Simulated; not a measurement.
Given this structure:

Space group P1 (No. 1). a = 5.747 Å, b = 5.938 Å, c = 14.378 Å, α = 90.00°, β = 90.00°, γ = 118.24°
```json
{"atom": "Ba", "site": "1a", "symmetry": "1", "x": "0.5761", "y": "0.1019", "z": "0.4567"}
{"atom": "Ba", "site": "1a", "symmetry": "1", "x": "0.2127", "y": "0.4114", "z": "0.6272"}
{"atom": "W", "site": "1a", "symmetry": "1", "x": "0.8823", "y": "0.7539", "z": "0.5431"}
{"atom": "O", "site": "1a", "symmetry": "1", "x": "0.7240", "y": "0.4356", "z": "0.6200"}
{"atom": "O", "site": "1a", "symmetry": "1", "x": "0.5976", "y": "0.6061", "z": "0.4665"}
{"atom": "O", "site": "1a", "symmetry": "1", "x": "0.0416", "y": "0.0585", "z": "0.4669"}
{"atom": "O", "site": "1a", "symmetry": "1", "x": "0.1870", "y": "0.9129", "z": "0.6202"}
{"atom": "O", "site": "1a", "symmetry": "1", "x": "0.0469", "y": "0.5991", "z": "0.4625"}
{"atom": "O", "site": "1a", "symmetry": "1", "x": "0.7298", "y": "0.9053", "z": "0.6223"}
{"atom": "Fe", "site": "1a", "symmetry": "1", "x": "0.2411", "y": "0.4318", "z": "0.3728"}
```

**Characterise the structure given above.**

The material is Ba₂FeWO₆. One cell contains 2 Ba, 1 Fe, 1 W, 6 O, 10 atoms in all. Ba is coordinated by nine O at 2.81 to 3.10 Å. About every W there are six O in a distorted octahedral arrangement at 1.82 to 2.00 Å. About every Fe there are three O in a trigonal pyramidal arrangement at 2.22 to 2.38 Å. The contacts within bonding distance build Ba2FeWO6 layers parallel to (001).

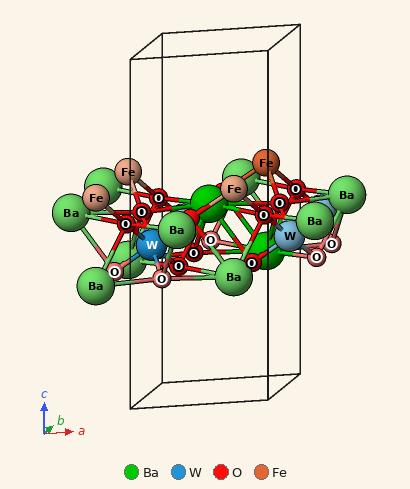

Shown here is a ball-and-stick view of the crystal, taken slightly off an axis. The simulation cell is drawn as a box. Bonded atoms from the next cells complete the picture, in fainter colours.

Provenance: a slab cut from a bulk structure, with the atoms shaken; not relaxed. A calculation with the program used it as input.

At this level of theory the cell isn't at rest (force components up to 6.3 eV/Å), so its distances can differ from those at equilibrium, the more so the softer the solid.

Time and hardware: the run behind this (10 atoms in its input) took 15 s of wall time on 2 threads (processor not recorded). The program was a development build.
